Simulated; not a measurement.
**GeSe2: density, localisation and related maps**

The calculation's input:

```
crystal:
  lattice:
    - [-3.0367690133, 3.0367690133, 4.8243885454]
    - [3.0367690133, -3.0367690133, 4.8243885454]
    - [3.0367690133, 3.0367690133, -4.8243885454]
  atoms:
    - { symbol: Ge, position: [0.75, 0.25, 0.5] }
    - { symbol: Ge, position: [0.0, 0.0, 0.0] }
    - { symbol: Se, position: [0.375, 0.8918475973, 0.0168475973] }
    - { symbol: Se, position: [0.875, 0.3581524027, 0.9831524027] }
    - { symbol: Se, position: [0.1081524027, 0.125, 0.4831524027] }
    - { symbol: Se, position: [0.6418475973, 0.625, 0.5168475973] }
basis:
  ecutwfc: 420
kpoints:
  mp_grid: { grid: [4, 4, 4] }
  band_path:
    path:
      - [[0.0, 0.0, 0.0], [0.0, 0.0, 0.5], [0.25, 0.25, 0.25], [0.0, 0.5, 0.0], [0.0, 0.0, 0.0], [0.5, 0.5, -0.5], [0.34905559, 0.65094441, -0.34905559]]
      - [[-0.34905559, 0.34905559, 0.34905559], [0.0, 0.0, 0.0]]
      - [[0.0, 0.0, 0.5], [-0.19811117, 0.19811117, 0.5]]
      - [[0.5, 0.5, -0.19811117], [0.5, 0.5, -0.5]]
    npoints: 4
hamiltonian:
  xc: hse06
scf:
  occupations: { method: gaussian, width: 0.02 }
output:
  forces: true
  stress: true
  eigenvalues: true
  populations: true
  dos: { projected: true, de: 0.02 }
  bader: false
  write_density: true
  write_potential: true
  elf: true
  volumetric_format: npy
```

Run with:

```sh
dft run input.yaml --threads 1 --pin off --max-ram 2560MiB --backend cpu --events-out ev --progress --plain --runs-dir out
```

Below, planes, directions and counts refer to the conventional cell (a = 6.07 Å, b = 6.07 Å, c = 9.65 Å, α = 90.00°, β = 90.00°, γ = 90.00°).

Space group I-42d; a generated structure, not necessarily the stable one; not relaxed (largest force 0.4 eV/Å); computed pressure about −2 GPa in this cell.

Level of theory: DFT HSE06, scalar-relativistic, plane waves, PAW.

The density is the valence pseudo-density of a PAW calculation; it isn't the true density close to the nuclei.

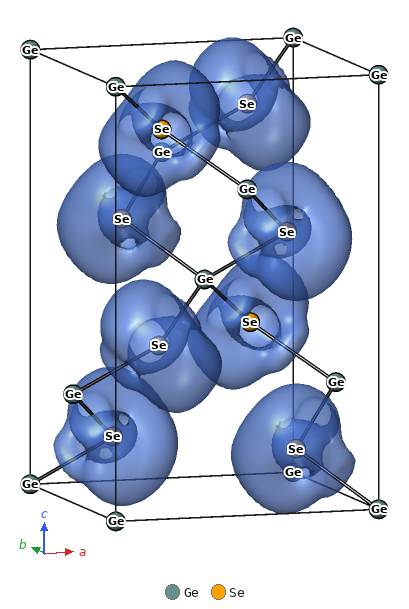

Figure 1. Isosurface of the ELF at 0.7 (blue), seen slightly off an axis. Core shells and regions of very low density are left out. Sticks mark near contacts.

Q: Where are the electrons localised?

A: The ELF exceeds this value in eight regions on Se in which the atom's valence shell and bonds are merged, counted in one cell of 12 atoms. Regions shared between cells count once. Along the contacts the grid gives the following. Ge–Se (2.40 Å): the ELF is about 0.75 at the midpoint.

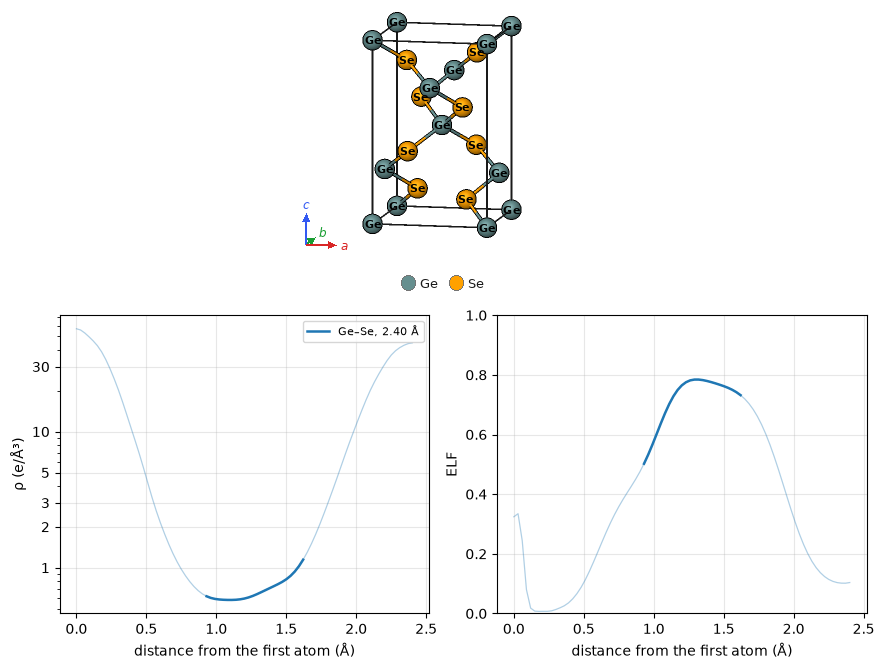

Figure 2. Valence electron density and electron localisation function along straight lines between neighbouring atoms. Thin, pale parts lie inside the atomic spheres. The structure is drawn too.

Q: What can be read from the curves?

A: Ge–Se (2.40 Å): ρ is about 0.59 e/Å³ halfway; the ELF is about 0.75 at the midpoint.

Q: Does the calculation make it a metal, or give it a gap?

A: It is gapped, with a Kohn–Sham gap of 2.5 eV on the k-point mesh, an upper bound to the gap of this method.
